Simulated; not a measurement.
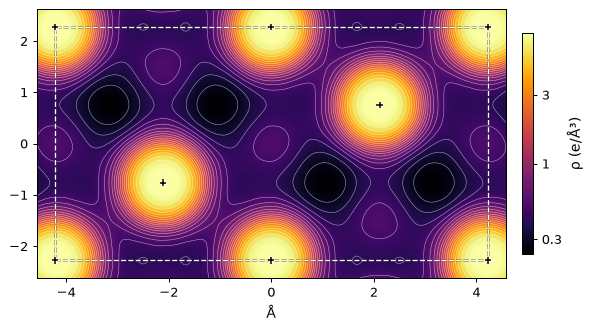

The valence charge density (pseudo) on a plane through atoms (crosses mark nuclei in the plane).

Method: DFT, LDA (PW92), plane waves (420 eV) with PAW, scalar-relativistic.

Candidates:
A. Os, a = 2.63 Å, b = 2.63 Å, c = 8.45 Å, α = 90.00°, β = 90.00°, γ = 120.00°. Space group P6₃/mmc; set up as Os, dhcp; a generated structure, not necessarily the stable one; changed on purpose from its base cell (volume × 0.92); computed pressure about 45 GPa in this cell; computed without spin polarisation.
B. In, a = 6.46 Å, b = 6.46 Å, c = 6.46 Å, α = 90.00°, β = 90.00°, γ = 90.00°. Space group Fd-3m; set up as In, diamond; a generated structure, not necessarily the stable one; a base cell at its own volume.

**Which candidate gave the map?**

Candidate A: Os on the (110) plane of the conventional cell, which holds Os. Os–Os (2.60 Å): ρ at the midpoint is about 0.56 e/Å³.

Run times: two timed runs behind this (inputs of 2 to 4 atoms) took 1.7 s of wall time each, on 2 threads (processor not recorded). The program was a development build.
